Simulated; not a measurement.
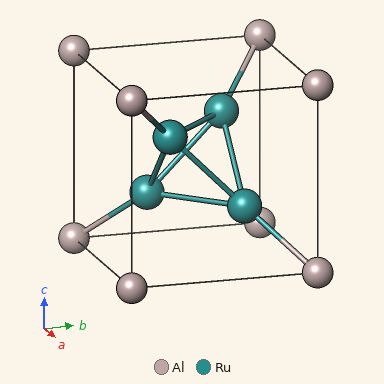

The figure gives a ball-and-stick picture of the atoms, viewed slightly off an axis. The wireframe shows the conventional unit cell. Cell: a = 4.36 Å, b = 4.36 Å, c = 4.36 Å, α = 90.00°, β = 90.00°, γ = 90.00°.

Its origin is a structure type filled with these elements by a generator (whether the compound takes this form wasn't checked). Earlier steps of the study may have refined or changed the cell and positions. It went into a calculation with the program.

> In words:

It has the composition AlRu₄. It belongs to space group P-43m (No. 215) and has a primitive cubic lattice. Atoms per cell: 5 (1 Al, 4 Ru). The Al atoms are each bonded to four Ru in a tetrahedral arrangement at about 2.3 Å. Each Ru has three Ru and one Al (about 2.5 Å to Ru, 2.3 Å to Al). Some metal-metal contacts may not be counted. The bonds build a three-dimensional framework.

The numbers come from an electronic-structure code, DFT PBE, scalar-relativistic, plane waves, PAW, using plane waves up to 420 eV, a 10×10×10 k-point grid, Gaussian smearing of 0.1 eV, no spin polarisation.

> Classify it as metallic or gapped, with the value.

No gap: in this calculation bands cross the Fermi level.

> What are the atomic charges by Bader's partition?

Al +1.78 e; Ru -0.44 e.

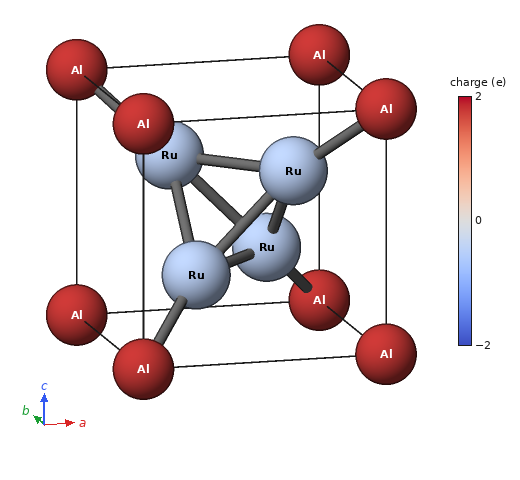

The atoms coloured by those charges. The run's cell of 5 atoms is drawn.

> Is this the relaxed geometry?

Yes. All forces vanish to within 0.01 eV/Å. The pressure is 0.0 GPa, close to zero.

Cost: the PBE single point behind this (5 atoms in its input) needed 1.8 min (wall time) on one thread of Arm Neoverse V1, with a peak memory of 0.46 GiB. The command was `dft run input.yaml --threads 1 --pin off --max-ram 2048MiB --backend cpu --events-out ev --progress --plain --runs-dir out`. The host was shared with other jobs. The program was a development build.
